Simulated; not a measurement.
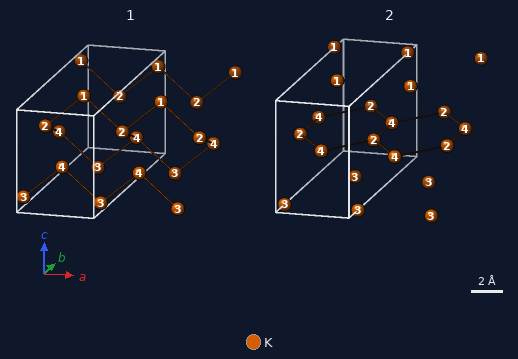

Two geometries of a crystal of K (built on the black phosphorus_64 type) (coarse preliminary run), drawn at one scale. One is the start of a relaxation, the other its converged end. Style: ball-and-stick. Shown: the conventional cell (2 times the calculation's cell), repeated 2 × 1 × 1 with one cell outlined, slightly off an axis. Lengths and directions refer to the drawn axes.

These are results of an electronic-structure code, DFT r2SCAN, scalar-relativistic, plane waves, PAW, not measurements. (plane-wave cutoff 500 eV; k-point mesh 4 × 4 × 4; occupations gaussian; smearing width 0.1 eV; no spin polarisation; cell and atoms relaxed; force threshold 0.04 eV/Å; at most 70 steps)

Which geometry has the lower energy?

Structure 2 is the relaxed one. Case: black phosphorus type (Cmce, No. 64). The largest moves relative to the cell, 0.91 Å, are those of K1, K2, K3 and K4. K4 goes along [0 1 3]. The volume changes by −1.6 %, with a 5.343 → 5.081 Å (−4.9 %), b 16.949 → 16.091 Å (−5.1 %), c 7.070 → 7.703 Å (+8.9 %). Some distances before and after: K1–K3 5.942 → 4.531 Å, K1–K2 3.501 → 4.644 Å, K1–K2 (another image) 5.500 → 4.584 Å, K1–K3 (another image) 3.557 → 4.295 Å. New near contacts form: K1–K3 (5.94 → 4.53 Å), K2–K4 (5.94 → 4.53 Å). Near contacts open: K1–K2 (3.50 → 4.64 Å), K3–K4 (3.50 → 4.64 Å). The space group, which depends on the tolerance, stays Cmce (No. 64). Over 6 accepted moves (7 points after the start) the energy falls by 1.302 eV per cell of the calculation. Largest force component: 0.55 eV/Å at the start, 0.016 eV/Å at the end. The pressure goes from 0.62 to −0.02 GPa. At 1 point the geometry stayed and the basis and grid were re-selected for the new cell (energy shift of 0.3 meV per cell of the calculation at most each time). The run took roughly 4 core-minutes on a shared host.
